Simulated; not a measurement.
**Pt(110) / 3 layers Ir(110) / Pt(110): resistance against film thickness**

Wanted: interface resistance and thickness dependence for Pt(110) / 3 layers Ir(110) / Pt(110).

Method: plane-wave DFT, LDA, PAW files; ballistic transport by layer matching (Landauer), zero bias.

### 1. The starting structure

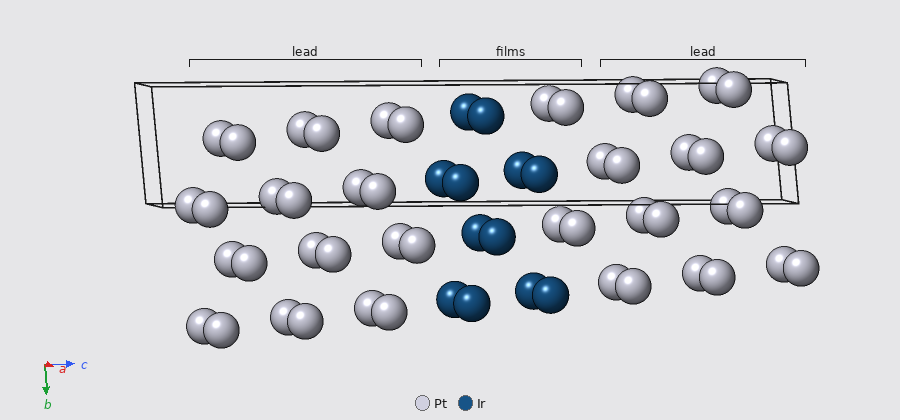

The cell as given, from the side, with the c axis across the page (platinum light grey, iridium blue). 2×2×1 cells are drawn.

The cell holds 15 atoms: 12 Pt and 3 Ir. Cell: a = 2.773 Å, b = 3.922 Å, c = 20.682 Å, α = 84.6°, β = 86.2°, γ = 90.0°. It derives from Pt and Ir. Regions: lead, 12 atoms (12 Pt); films, 3 atoms (3 Ir). The structure is stacked along c, and the current runs across the ab planes.

Structure file:

```cif
data_structure
_symmetry_space_group_name_H-M 'P 1'
_symmetry_Int_Tables_number 1
_cell_length_a 2.7731
_cell_length_b 3.9218
_cell_length_c 20.6817
_cell_angle_alpha 84.559
_cell_angle_beta 86.156
_cell_angle_gamma 90.000
_cell_volume 223.41
loop_
_atom_site_label
_atom_site_type_symbol
_atom_site_fract_x
_atom_site_fract_y
_atom_site_fract_z
_atom_site_occupancy
Pt1 Pt 0.98313 0.98313 0.03375 1
Pt2 Pt 0.44938 0.44938 0.10125 1
Pt3 Pt 0.91563 0.91563 0.16875 1
Pt4 Pt 0.38188 0.38188 0.23625 1
Pt5 Pt 0.84813 0.84813 0.30375 1
Pt6 Pt 0.31438 0.31438 0.37125 1
Ir7 Ir 0.78167 0.78167 0.43667 1
Ir8 Ir 0.25000 0.25000 0.50000 1
Ir9 Ir 0.71833 0.71833 0.56333 1
Pt10 Pt 0.18562 0.18562 0.62875 1
Pt11 Pt 0.65187 0.65187 0.69625 1
Pt12 Pt 0.11812 0.11812 0.76375 1
Pt13 Pt 0.58437 0.58437 0.83125 1
Pt14 Pt 0.05062 0.05062 0.89875 1
Pt15 Pt 0.51687 0.51687 0.96625 1
```

### 2. With 3 layers

The film is laid into the lead at the lead's in-plane lattice, and the cell closes on the lead's own image. The mesh across the current, 26×18, is finer than the density's, because channels open and close sharply across the zone. Energies from -1 to 1 eV in steps of 0.036 eV cover the slope of the Fermi function at 300 K, so the program can form a conductance.

File input.yaml:

```yaml
crystal:
  lattice:
    - [2.7731313745, 0.0, 0.0]
    - [0.0, 3.9218, 0.0]
    - [1.3865656872, 1.9609, 20.5417604522]
  atoms:
    - { symbol: Pt, position: [0.9831250383, 0.9831250383, 0.0337499235] }
    - { symbol: Pt, position: [0.4493751148, 0.4493751148, 0.1012497705] }
    - { symbol: Pt, position: [0.9156251913, 0.9156251913, 0.1687496175] }
    - { symbol: Pt, position: [0.3818752678, 0.3818752678, 0.2362494644] }
    - { symbol: Pt, position: [0.8481253443, 0.8481253443, 0.3037493114] }
    - { symbol: Pt, position: [0.3143754208, 0.3143754208, 0.3712491584] }
    - { symbol: Ir, position: [0.7816669727, 0.7816669727, 0.4366660546] }
    - { symbol: Ir, position: [0.25, 0.25, 0.5] }
    - { symbol: Ir, position: [0.7183330273, 0.7183330273, 0.5633339454] }
    - { symbol: Pt, position: [0.1856245792, 0.1856245792, 0.6287508416] }
    - { symbol: Pt, position: [0.6518746557, 0.6518746557, 0.6962506886] }
    - { symbol: Pt, position: [0.1181247322, 0.1181247322, 0.7637505356] }
    - { symbol: Pt, position: [0.5843748087, 0.5843748087, 0.8312503825] }
    - { symbol: Pt, position: [0.0506248852, 0.0506248852, 0.8987502295] }
    - { symbol: Pt, position: [0.5168749617, 0.5168749617, 0.9662500765] }
kpoints:
  mp_grid: { grid: [14, 10, 2] }
hamiltonian:
  xc: lda
scf:
  occupations: { method: fermi_dirac, width: 0.1 }
output:
  transmission: { leads: [[0, 1]], kmesh: [26, 18], e_range: [-1.0, 1.0], de: 0.036 }
  write_potential: true
  write_density: true
  volumetric_format: npy
  elf: true
```

Run with:

```console
dft run input.yaml --threads 4 --pin off --max-ram 8192MiB --backend cpu --events-out ev --progress --plain --runs-dir out
```

Numbers of over 12 decimals in the logs are rounded to 6 here.

The program printed:

```text
Warning: crystal.symmetry: narrowed to the stabiliser of the k-point mesh — unitary ops 8 → 2; excluded 6 operations that carry a point of the 14×10×2 mesh (shift [0, 0, 0]) off the mesh (the run samples exactly the mesh kpoints.mp_grid names, as under crystal.symmetry.detect: false, and its converged state has the mesh's symmetry, not the crystal's; ε∞, the Born charges and the force constants of a linear response (`dielectric:` by the response, `phonons.method: dfpt`) are averaged over those of the crystal's operations that the state keeps within a tolerance, where `mesh_tensors`, `unaveraged_element` or `gamma_mean_max_change_ev_ang2` stands beside them; [rest of the remark cut]
Engine: dft, aarch64-unknown-linux-gnu
Pseudopotentials: kind: paw
Pseudopotential: Pt, paw, valence charge 18, recommended cutoff 420 eV (normal), Pt.paw
Pseudopotential: Ir, paw, valence charge 17, recommended cutoff 420 eV (normal), Ir.paw
Functional definition: SPW92
  exchange = slater_x
  correlation = pw_c
Crystal: 15 atoms, lattice volume = 223.405 Å³
Basis set: ecut = 420 eV, 4375 PW (Γ)
Bands: 161, of which v1, the nominal top of the filled ones, is band 134 counted from 1 (133 counted from 0)
Symmetry: 2 space group operations
k-points: 144 of 280
Non-local potential: Pt, projectors of the file, l = 0: 3, l = 1: 2, l = 2: 2, l = 3: 1
Non-local potential: Ir, projectors of the file, l = 0: 3, l = 1: 2, l = 2: 2, l = 3: 1
PAW form: soft (Blöchl's): semilocal exchange-correlation on the pseudo side does not see the compensation charge
PAW frozen core: Pt, regenerated for the run's functional, and the local potential with it (the file was generated under x = pbe(κ = 0.804, μ = 0.219515), c = pbe(β = 0.066725))
PAW frozen core: Ir, regenerated for the run's functional, and the local potential with it (the file was generated under x = pbe(κ = 0.804, μ = 0.219515), c = pbe(β = 0.066725))
PAW one-centre angular grid: Pt, 590 points (default); XC on 64 Gauss nodes
PAW one-centre angular grid: Ir, 590 points (default); XC on 64 Gauss nodes
Initial density: superposition of atomic densities (neutral atoms: chi_scale 0, normalization atom), corrected by the library's trained network
Initial wavefunctions: pseudopotential atomic-orbital guess
Functional: x = slater, c = lda
SCF iter   1: F=—  HF=-181930.158139 eV  |F-HF|=—  |Δ(HF+E_count)|=         —  Δρ=1.12e-2  dr2=6.78e0  ethr=1.77e-3  ⟨swp⟩=5.2  Hψ=77649  notcnv=0  defer=1119
preconditioner: auto → Kerker (q_TF=auto, 2.811 Å⁻¹)  [metal: Δε(μ)=0.001 eV  Ē_g=8.502 eV  σ=0.100 eV  W_gap=0.00  n_scr=82 (ndim 8)  ℏωp=30.1 eV  f_vac=0.000  D(μ)=20.64/eV (n_scr^D=260)]
SCF iter   2: F=—  HF=-181930.130785 eV  |F-HF|=—  |Δ(HF+E_count)|=   2.74e-2  Δρ=5.89e-3  dr2=2.51e0  ethr=1.77e-3  ⟨swp⟩=1.0  Hψ=26784  notcnv=0  defer=1116
SCF iter   3: F=—  HF=-181930.112887 eV  |F-HF|=—  |Δ(HF+E_count)|=   1.79e-2  Δρ=8.78e-4  dr2=1.13e-1  ethr=9.41e-4  ⟨swp⟩=1.0  Hψ=21726  notcnv=0  defer=1185
SCF iter   4: F=—  HF=-181930.111045 eV  |F-HF|=—  |Δ(HF+E_count)|=   1.84e-3  Δρ=2.65e-4  dr2=6.21e-3  ethr=4.22e-5  ⟨swp⟩=1.0  Hψ=21726  notcnv=0  defer=1185
SCF iter   5: F=—  HF=-181930.110952 eV  |F-HF|=—  |Δ(HF+E_count)|=   9.29e-5  Δρ=6.72e-5  dr2=2.42e-5  ethr=2.33e-6  ⟨swp⟩=1.0  Hψ=21726  notcnv=0  defer=1185
SCF iter   6: F=—  HF=-181930.111346 eV  |F-HF|=—  |Δ(HF+E_count)|=   3.94e-4  Δρ=1.66e-5  dr2=1.55e-6  ethr=9.05e-9  ⟨swp⟩=1.9  Hψ=27225  notcnv=0  defer=1193
SCF iter   7: F=—  HF=-181930.111346 eV  |F-HF|=—  |Δ(HF+E_count)|=   1.75e-7  Δρ=3.68e-6  dr2=4.49e-7  ethr=3.75e-11  ⟨swp⟩=8.5  Hψ=69020  notcnv=0
SCF iter   8: F=-181930.111346 eV  HF=-181930.111346 eV  |F-HF|=3.80e-8  |Δ(HF+E_count)|=   9.60e-9  Δρ=1.04e-6  dr2=3.89e-8  ethr=3.75e-11  ⟨swp⟩=1.0  Hψ=45486  notcnv=0
SCF 1 converged in 8 iterations: F = -181930.111346 eV  dr2 = 3.89e-8
  greatest PAW one-centre occupation: 1.000 electrons in one spin orbital (limit 2), on the Ir atom at site 7 (counted from 0), in its partial waves of l = 0
transmission: 1040 of 10384 steps passed
transmission: 2080 of 10384 steps passed
[...]
transmission: 10384 of 10384 steps passed
SCF converged after 8 iterations
Free energy (F): -181930.111346 eV
Harris-Foulkes:  -181930.111346 eV  (|F-HF|=3.80e-8)
Internal energy: -181929.410520 eV  (E = F + TS)
E sigma→0 (E₀):  -181929.760933 eV
Entropy (-TS):   -0.700826 eV (-46.722 meV/atom)
Fermi energy:    23.533342 eV
--- Per-component energies (eV) ---
  E_band       = -1891.590170
  E_kinetic    = 9532.520724
  E_local      = -20835.126693  (includes V_loc(G=0)·N_el)
  E_nonlocal   = 2720.965254
  E_hartree    = 7738.733351
  E_xc         = -3926.262946
  E_vxc        = -4535.568938  (∫ρ·V_xc dr)
  E_paw        = -136990.811258  (= ΣΔE_a)
  E_vpaw       = -4251.849197  (= ΣTr[D̂ρ^β])
  E_aug_tail   = 0.002274  (compensation charges beyond the density's cutoff)
  E_ewald      = -40176.232467
  E_core_change = 6.801240  (= ΣΔE_core)
  E_smearing   = -0.700826  (= −TS)
  E_closure    = 0.000000  (closes the sum)
  Σ components = -181930.111346   (vs F -181930.111346, Δ=0.00e0)
--- Band table (eV; the first three rows and the last of 144) ---
  k-point 0: bands = [... 130 lower, 22.9073, 23.0137, 23.1710, 23.4032, 23.4176, 23.6268, 23.6962, 23.8126, ... 23 higher]
  k-point 1: bands = [... 130 lower, 23.0127, 23.1364, 23.1688, 23.2419, 23.3406, 23.3601, 23.8313, 23.8451, ... 23 higher]
  k-point 2: bands = [... 130 lower, 22.8429, 23.0783, 23.1600, 23.1976, 23.3048, 23.5309, 23.7255, 23.7679, ... 23 higher]
  k-point 143: bands = [... 130 lower, 23.7042, 23.7914, 23.8419, 24.1735, 24.3111, 24.4061, 24.5949, 24.6837, ... 23 higher]
--- Transmission ---
  basis      : 93 plane waves across, 44 finite elements along
  points     : 236, standing for a mesh of 26 x 18
  filling    : by the input's occupations and mesh, since the crystals that have channels conduct as metals do. If one of these is a semiconductor, that mesh has misplaced its level
  energies   : 56 from -1.000000 to 0.980000 eV about the Fermi level, 0.036000 eV apart; the leads are filled to 0.000000 eV, and channels, transmission and decay are at 0.008000 eV
  crystal 0  : Pt2, at the sites [0, 1], period 2.7731 Å, over 16.64 Å; its Hamiltonian steps by up to 18.4 meV
    offset         : up to 0.0000 Å between an atom of the period and one for which it stands
    filled         : 4.9 meV over the level at which it is neutral
    channels       : 3.017094e0 a spin
    conductance    : 2.1402e15 S/m² at 300 K; may be off by some 0.0 % by where its bands' edges are placed, 4.0 % from the k-mesh, 0.6 % from the distance to neutral
    slowest decay  : 0.0257 /Å at (0.3462, 0.5000)
  junction   : crystal 0 to crystal 0, -0.00 to 17.77 Å
    transmission   : 1.658297e0 a spin
    conductance    : 1.2005e15 S/m² at 300 K (1.2208e15 on every other point, 1.1938e15 on every other energy)
    error estimate : 0.6 % from the energy spacing and 0.6 % from band edges of the leads and from resonances (wavevectors taken as independent; lower de), 4.1 % from the k-mesh, 20.3 % from the steps of its leads' Hamiltonians or their offsets (lay more layers), 0.8 % from the distance to neutral
    resistance     : 3.6582e-4 Ω µm² beyond half of each lead's own
```

Elapsed: 24 min, on 4 threads of Arm Neoverse V1, shared host; peak memory 3.3 GiB.

This step gave:

* free energy: -181930.1113 eV
* energy at zero smearing: -181929.7609 eV
* Fermi energy: 23.53 eV
* cell area: 10.88 Å²
* step of the lead's potential: 18.4 meV
* ballistic conductance of the lead: 2.14e15 S/m²
* estimated errors of the lead's conductance: 0, 4, 0.6 % (band edges, k-mesh, distance from neutral)
* lead conductance per cell: 3.004 G₀
* conductance of the junction: 1.20e15 S/m²
* junction conductance per cell: 1.685 G₀
* estimated errors of the junction's conductance: 0.6, 0.6, 4.1, 20.3, 0.8 % (energy step, band edges, k-mesh, leads' steps, distance from neutral)
* area resistance that the stack adds (contact term taken off, spin by spin): 0.3658 fΩ m²

Per spin. The transmission, zone mean by energy, zero at the Fermi level:

| energy (eV) | transmission, zone mean |
| --- | --- |
| -1.000 | 2.03 |
| -0.892 | 2.05 |
| -0.784 | 2.02 |
| -0.712 | 2.02 |
| -0.604 | 2.04 |
| -0.496 | 2.04 |
| -0.388 | 2.09 |
| -0.316 | 2.06 |
| -0.244 | 2.12 |
| -0.208 | 2.11 |
| -0.100 | 1.94 |
| 0.008 | 1.66 |
| 0.116 | 1.38 |
| 0.188 | 1.31 |
| 0.296 | 1.10 |
| 0.404 | 0.967 |
| 0.512 | 0.886 |
| 0.584 | 0.920 |
| 0.692 | 0.943 |
| 0.800 | 1.00 |
| 0.908 | 1.07 |

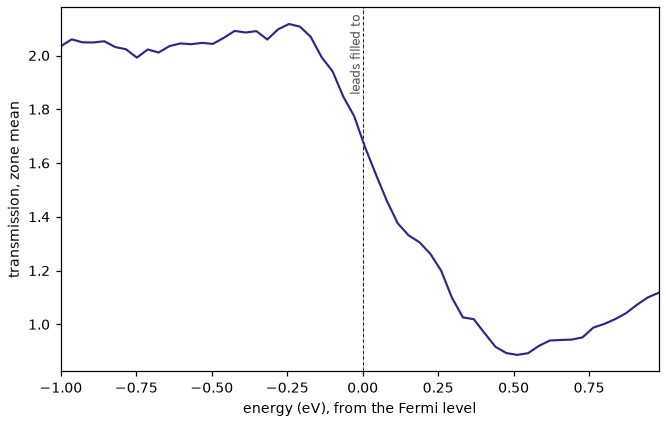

Transmission, zone mean against energy.

Per spin. The open channels, zone mean, lead by energy, zero at the Fermi level:

| energy (eV) | open channels, zone mean, lead |
| --- | --- |
| -1.000 | 2.71 |
| -0.784 | 2.78 |
| -0.604 | 2.87 |
| -0.388 | 3.11 |
| -0.208 | 3.41 |
| 0.008 | 3.02 |
| 0.188 | 2.03 |
| 0.404 | 1.63 |
| 0.584 | 1.16 |
| 0.800 | 1.22 |

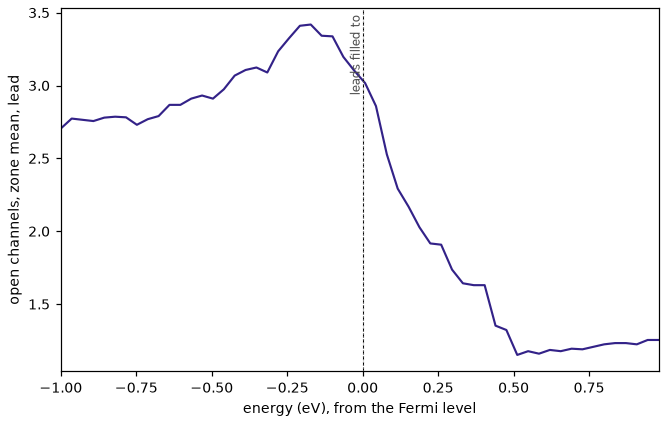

Open channels, zone mean, lead, plotted against energy.

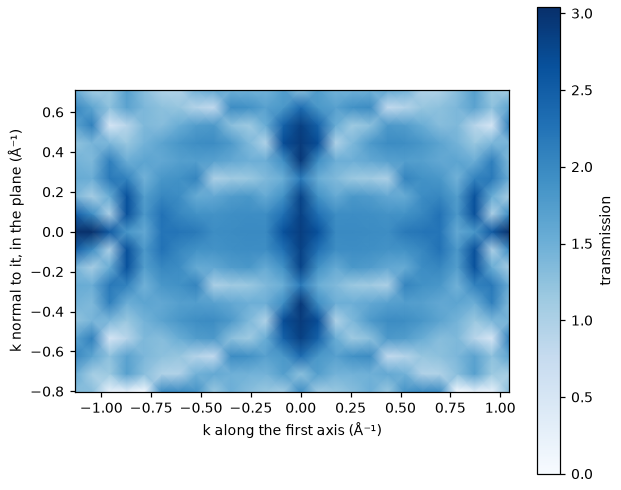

Transmission over k1 and k2. At 0.0080 eV from the Fermi level.

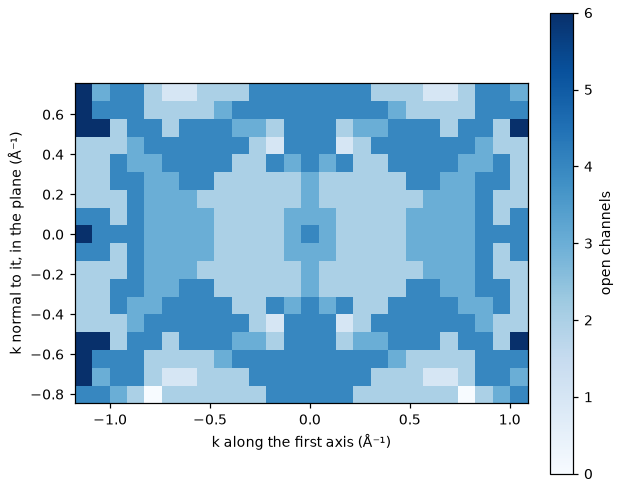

Open channels over k1 and k2. At 0.0080 eV from the Fermi level.

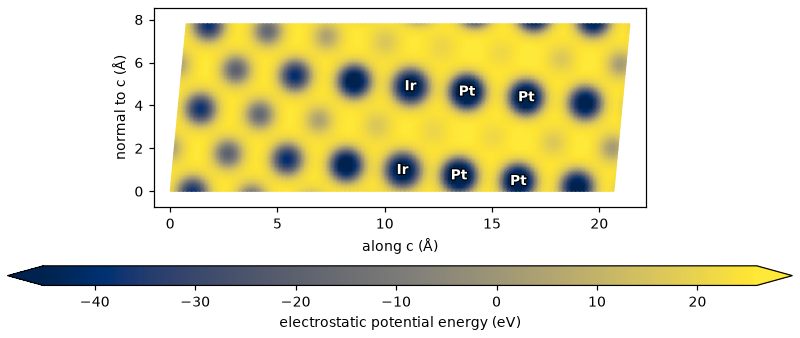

Electrostatic potential energy in the cb plane at fractional x = 0.186, with atoms of Ir and Pt within 0.2 Å of it. With pseudopotentials it is smooth inside the atoms' cores, unlike the true potential.

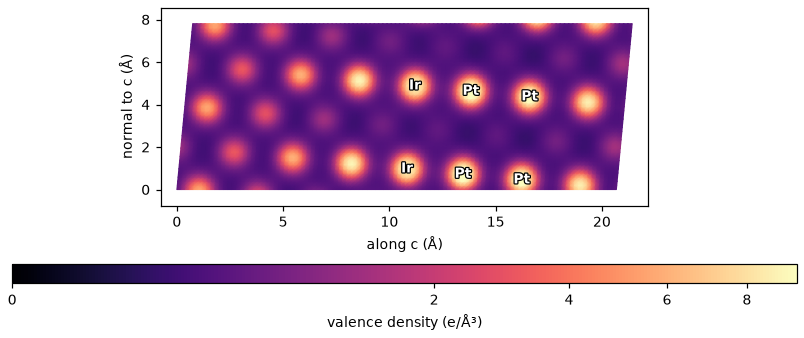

Valence density in the cb plane at fractional x = 0.186, with atoms of Ir and Pt within 0.2 Å of it. It is the smooth field of the valence electrons, not physical close to the nuclei. The colour scale is stretched toward low values.

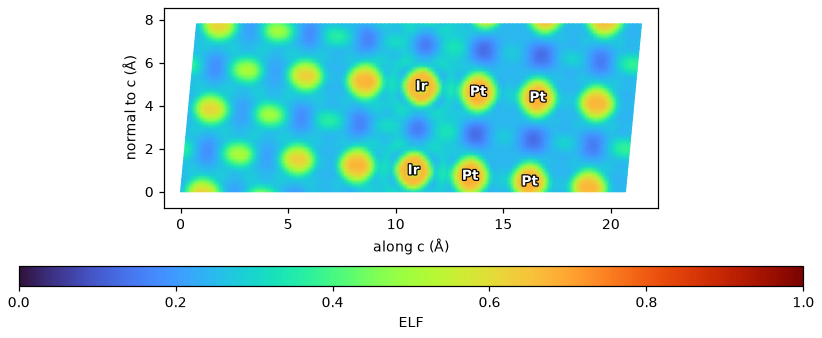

ELF in the cb plane at fractional x = 0.186, with atoms of Ir and Pt within 0.2 Å of it. It is the smooth field of the valence electrons, not physical close to the nuclei.

The lead's potential steps by 18 meV from period to period, small in itself. The program estimates the junction's conductance to 4.1 % from the k-mesh, 0.8 % from the leads' distance from neutral and 20 % from their steps; more lead layers would test the latter.

By hand: 1/G − 1/G_lead = 1/1.200 − 1/2.140 = 0.366 fΩ m² with G in 10¹⁵ S/m².

### 3. With 5 layers, film layers 5

The stack now holds 5 film layers; the k-mesh follows the cell, and the energies span -0.27 to 0.27 eV.

System of this step: Pt(110) / 5 layers Ir(110) / Pt(110). The cell holds 17 atoms: 12 Pt and 5 Ir. Its edges and angles: a = 2.773 Å, b = 3.922 Å, c = 23.268 Å, α = 85.2°, β = 86.6°, γ = 90.0°. It derives from Pt and Ir. Regions: lead, 12 atoms (12 Pt); films, 5 atoms (5 Ir). The structure is stacked along c, and the current runs across the ab planes.

File input.yaml:

```yaml
crystal:
  lattice:
    - [2.7731313745, 0.0, 0.0]
    - [0.0, 3.9218, 0.0]
    - [1.3865656872, 1.9609, 23.1437419224]
  atoms:
    - { symbol: Pt, position: [0.9850222396, 0.9850222396, 0.0299555208] }
    - { symbol: Pt, position: [0.4550667187, 0.4550667187, 0.0898665625] }
    - { symbol: Pt, position: [0.9251111979, 0.9251111979, 0.1497776042] }
    - { symbol: Pt, position: [0.395155677, 0.395155677, 0.2096886459] }
    - { symbol: Pt, position: [0.8652001562, 0.8652001562, 0.2695996876] }
    - { symbol: Pt, position: [0.3352446353, 0.3352446353, 0.3295107293] }
    - { symbol: Ir, position: [0.8062134999, 0.8062134999, 0.3875730001] }
    - { symbol: Ir, position: [0.27810675, 0.27810675, 0.4437865001] }
    - { symbol: Ir, position: [0.75, 0.75, 0.5] }
    - { symbol: Ir, position: [0.22189325, 0.22189325, 0.5562134999] }
    - { symbol: Ir, position: [0.6937865001, 0.6937865001, 0.6124269999] }
    - { symbol: Pt, position: [0.1647553647, 0.1647553647, 0.6704892707] }
    - { symbol: Pt, position: [0.6347998438, 0.6347998438, 0.7304003124] }
    - { symbol: Pt, position: [0.104844323, 0.104844323, 0.7903113541] }
    - { symbol: Pt, position: [0.5748888021, 0.5748888021, 0.8502223958] }
    - { symbol: Pt, position: [0.0449332813, 0.0449332813, 0.9101334375] }
    - { symbol: Pt, position: [0.5149777604, 0.5149777604, 0.9700444792] }
kpoints:
  mp_grid: { grid: [14, 10, 2] }
hamiltonian:
  xc: lda
scf:
  occupations: { method: fermi_dirac, width: 0.1 }
output:
  transmission:
    leads: [[0, 1]]
    kmesh: [26, 18]
    e_range: [-0.27, 0.27]
    de: 0.036
  write_potential: true
  write_density: true
  volumetric_format: npy
```

The program printed:

```text
[...]
Crystal: 17 atoms, lattice volume = 251.704 Å³
Basis set: ecut = 420 eV, 4903 PW (Γ)
Bands: 181, of which v1, the nominal top of the filled ones, is band 151 counted from 1 (150 counted from 0)
Symmetry: 2 space group operations
k-points: 144 of 280
[...]
--- Transmission ---
  basis      : 93 plane waves across, 48 finite elements along
  points     : 236, standing for a mesh of 26 x 18
[...]
filled         : 3.8 meV over the level at which it is neutral
    channels       : 3.008547e0 a spin
[...]
slowest decay  : 0.0258 /Å at (0.3462, 0.5000)
  junction   : crystal 0 to crystal 0, -0.00 to 20.37 Å
    transmission   : 1.498415e0 a spin
[...]
resistance     : 4.4636e-4 Ω µm² beyond half of each lead's own
[key lines of the parts left out:]
SCF converged after 8 iterations
Free energy (F): -205256.828904 eV
Fermi energy:    23.743938 eV
```

Run time: 15 min. Hardware: 4 threads; peak memory 4.1 GiB; 54 min of CPU time.

Numbers from this step:

| Property | Result |
| --- | --- |
| free energy | -205256.8289 eV |
| energy at zero smearing | -205256.4489 eV |
| Fermi energy | 23.74 eV |
| step of the lead's potential | 8.9 meV |
| estimated errors of the lead's conductance | 0, 4, 0.5 % (band edges, k-mesh, distance from neutral) |
| lead conductance per cell | 3.010 G₀ |
| conductance of the junction | 1.10e15 S/m² |
| junction conductance per cell | 1.538 G₀ |
| estimated errors of the junction's conductance | 0.1, 0.6, 5.6, 12.2, 0.5 % (energy step, band edges, k-mesh, leads' steps, distance from neutral) |
| area resistance that the stack adds (contact term taken off, spin by spin) | 0.4464 fΩ m² |

Per spin. The transmission, zone mean by energy, zero at the Fermi level:

| energy (eV) | transmission, zone mean |
| --- | --- |
| -0.270 | 1.86 |
| -0.234 | 1.84 |
| -0.198 | 1.84 |
| -0.162 | 1.80 |
| -0.126 | 1.74 |
| -0.090 | 1.70 |
| -0.054 | 1.65 |
| -0.018 | 1.58 |
| 0.018 | 1.50 |
| 0.054 | 1.43 |
| 0.090 | 1.35 |
| 0.126 | 1.28 |
| 0.162 | 1.25 |
| 0.198 | 1.26 |
| 0.234 | 1.24 |
| 0.270 | 1.17 |

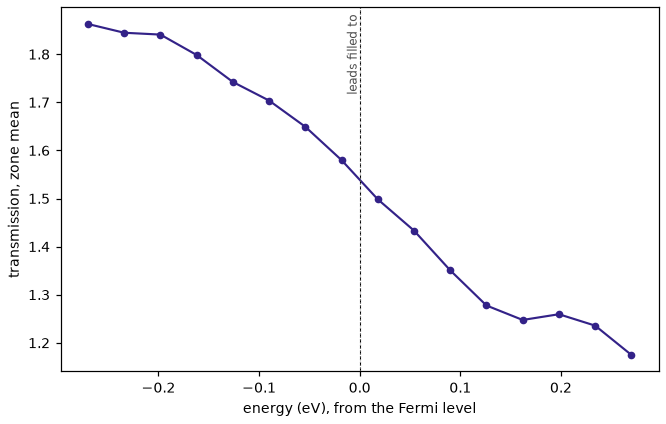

Transmission, zone mean against energy.

The conductance of the junction is 1.1e15 S/m², 8.7 % under the 1.2e15 S/m² of the last finished run, no more than the error estimates, leads' steps apart, of 4.1 and 5.6 % together. The estimate from the leads' steps, 12 %, is larger still.

[end of part 1 of 3]

[Logs are printed without paths, hosts, clocks, repeated set-up lines and the standing remarks that a program may print on its own settings, such as how far it seeks lower states.]

[Hosts, paths, dates, database ids (printed as entryN), source tags and the programs' standing remarks are cut or masked in the printed files.]
